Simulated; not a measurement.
System: Sc, space group P6_3/mmc (No. 194).

Starting cell:
```
Sc
1.0
     3.31937    0.00000    0.00000
    -1.65969    2.87466    0.00000
     0.00000    0.00000    5.16785
Sc
2
Direct
  0.33333 0.66667 0.25000
  0.66667 0.33333 0.75000
```

Method: periodic Kohn-Sham DFT of a crystal at fixed atoms, scaled to the stated factor times the given cell; pressure positive in compression. Level: PBE.

method frozen-core PAW; relativity scalar; k mesh 15×15×8; occupations Fermi–Dirac; smearing width 0.05 eV; wave cutoff 420 eV; PAW set soft_2.

V(given) is 24.66 Å³/atom.

What does the calculation give for the pressure and largest field gradient Vzz against V/V(given)? The V/V(given) takes the values 0.941, 0.980, 1.000, 1.020, 1.060.

The pressure falls from 3.655 GPa at V/V(given) 0.941 to −2.878 GPa at 1.060, and changes sign near 1.000. The largest field gradient Vzz falls from 1.582 1e21 V/m² at V/V(given) 0.941 to 1.090 1e21 V/m² at 1.060. The volume at zero pressure from a fit of the pressures is 24.6 Å³/atom. The bulk modulus from that fit is 54.4 GPa.

```
V/V(given)  pressure (GPa)  largest field gradient Vzz (1e21 V/m²)
     0.941           3.655                                   1.582
     0.980           1.109                                   1.402
     1.000          -0.022                                   1.318
     1.020          -1.058                                   1.238
     1.060          -2.878                                   1.090
```

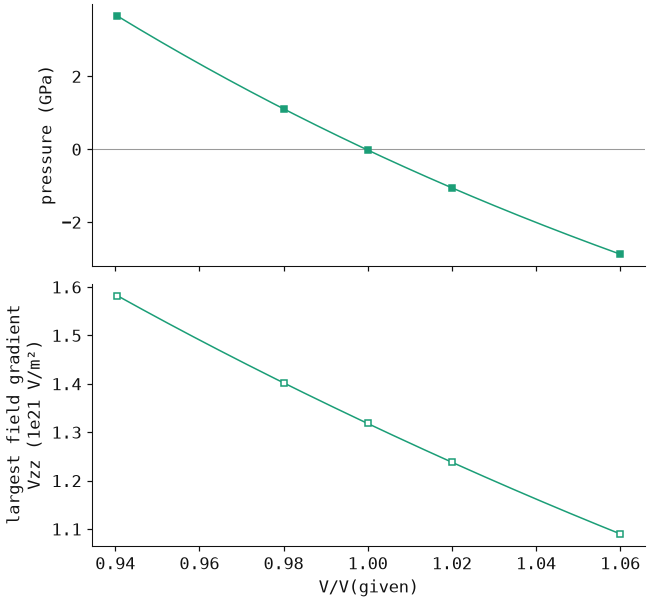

Caveats: no gap: field gradients move with the k mesh; the atomic fractions, and in a volume scan the shape, are frozen while scaling, which makes layered, chain and framework solids too stiff.

Run times: 5 timed runs behind this (inputs of 2 atoms) took 4.8 to 21 s of wall time each (median 5.2 s), on one thread of Arm Neoverse V1. Launch command: `dft run input.yaml --threads 1 --pin off --max-ram 2048MiB --backend cpu --events-out ev --progress --plain --runs-dir out`. The hosts were shared, so the times are rough. The program was a development build.
